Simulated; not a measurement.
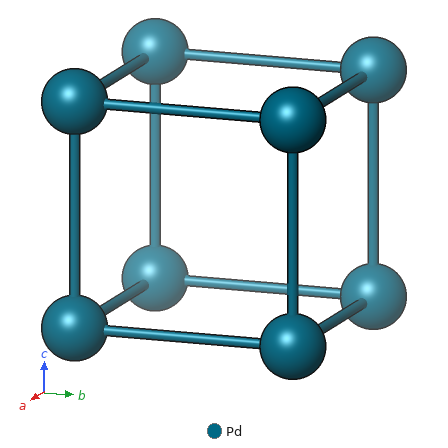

System: Pd, space group Pm-3m (No. 221). The picture shows the conventional cell.

Starting cell:
```xyz
1
Lattice="2.6435 0.0000 0.0000 0.0000 2.6435 0.0000 0.0000 0.0000 2.6435" Properties=species:S:1:pos:R:3 pbc="T T T"
Pd    0.0000    0.0000    0.0000
```

Method: plane-wave DFT, scalar-relativistic PAW made under PBE with cores redone for the functional, no dispersion; the given relaxed cell is scaled uniformly, energy at zero smearing counts from the unscaled cell, pressure at the given Fermi-Dirac smearing is positive in compression. Level: RPBE, spin-polarised. The state reached is without moments.

wave cutoff 420 eV; smearing width 0.05 eV; k mesh 13×13×13.

V(given) is 18.47 Å³/atom.

Describe the result: the energy change per atom and pressure against V/V(given). The V/V(given) takes the values 0.88, 0.92, 0.96, 1.00, 1.04, 1.08, 1.12.

A third-order Birch–Murnaghan fit gives V0 = 18.43 Å³/atom, B0 = 105 GPa and B′ = 5.6. The energy change per atom is 111 meV at V/V(given) 0.88 and 70 meV at 1.12; the lowest computed point is at V/V(given) 1.00 (0 meV). The pressure falls from 18.78 GPa at V/V(given) 0.88 to −8.72 GPa at 1.12, and changes sign near 1.00.

```
V/V(given)  energy change per atom (meV)  pressure (GPa)
      0.88                           111           18.78
      0.92                            44           10.80
      0.96                            10            4.62
      1.00                             0           -0.15
      1.04                            10           -3.82
      1.08                            34           -6.62
      1.12                            70           -8.72
```

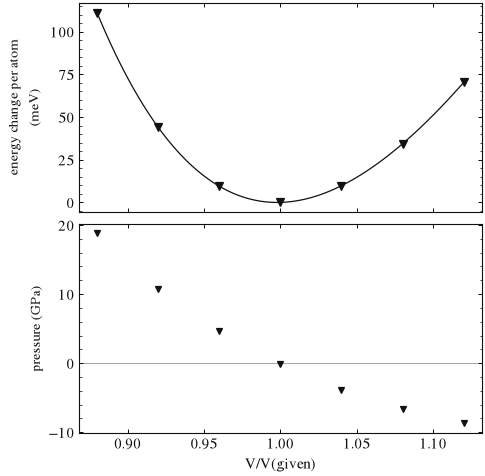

Limits of the calculation: search for a lower magnetic state is off.

Cost: 7 timed runs behind this (RPBE equation of state) took 2.1 to 3.2 s of wall time each (median 2.4 s), on 2 threads of Intel Xeon 6975P-C (Granite Rapids). Launch command: `dft run input.yaml --threads 2 --pin off --max-ram 5120MiB --backend cpu --events-out ev --progress --plain --runs-dir out`. The hosts were shared, and the program was a development build.
